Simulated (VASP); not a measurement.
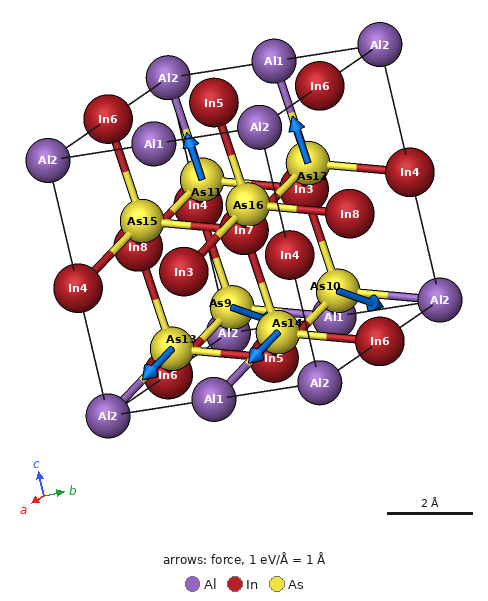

Starting geometry of crystalline AlIn₃As₄ (a generated structure, set up in Amm2) with the computed forces as blue arrows. Style: ball-and-stick. Shown: the cell of the calculation, slightly off an axis.

The run lets cell and atoms move.

Theory: Kohn-Sham DFT of a periodic cell, PBE, VASP PAW PBE potentials, recommended (VASP 6.6.1).

The input:
```
  ALGO = Normal
  EDIFF = 1E-6
  EDIFFG = -0.01
  ENCUT = 600
  GGA = PE
  IBRION = 2
  ISIF = 3
  ISMEAR = 0
  KPAR = 4
  LASPH = T
  LCHARG = F
  LREAL = F
  LWAVE = F
  NELM = 80
  NSW = 90
  PREC = Accurate
  SIGMA = 0.03
```

Launched with:
```bash
cat potpaw_PBE.64/Al/POTCAR potpaw_PBE.64/In_d/POTCAR potpaw_PBE.64/As/POTCAR > POTCAR
mpirun -np 4 vasp_std > vasp.out
```

**What follows when this structure is relaxed?**

It isn't relaxed: the largest force vector, on As atoms, is 1.40 eV/Å. The atoms end up moving mostly along the starting forces (cosine between the two patterns 0.99). Over 8 geometry steps the energy falls by 49.7 meV per atom. The largest force component goes from 1.4 to 0.0089 eV/Å. The pressure goes from 4.45 to 0.00 GPa. The largest moves relative to the cell, 0.13 Å, are those of As9 and As10. As10 goes along [−1 1 −1]. Largest moves by element: As 0.13 Å, In 0.01 Å. Al stays in place. The drawn cell changes as follows: a = c 8.404 → 8.588 Å (+2.2 %), b 8.404 → 8.581 Å (+2.1 %); the volume changes by +6.7 %. Among the contacts that change: In3–As10 2.573 → 2.699 Å, In3–As11 2.573 → 2.669 Å, In7–As12 2.573 → 2.664 Å, In3–As16 2.573 → 2.638 Å. Bond angles that change, for instance: As12–In7–As14 109.5° → 114.4°, In3–As10–In5 109.5° → 104.7°, As9–Al1–As10 109.5° → 114.1°. The space group stays Amm2 (No. 38).

Time and hardware: the PBE cell relaxation behind this (16 atoms in its input) took 62 min of wall time on 4 MPI ranks of Intel Xeon Platinum 8488C (Sapphire Rapids). The host was shared with other jobs.
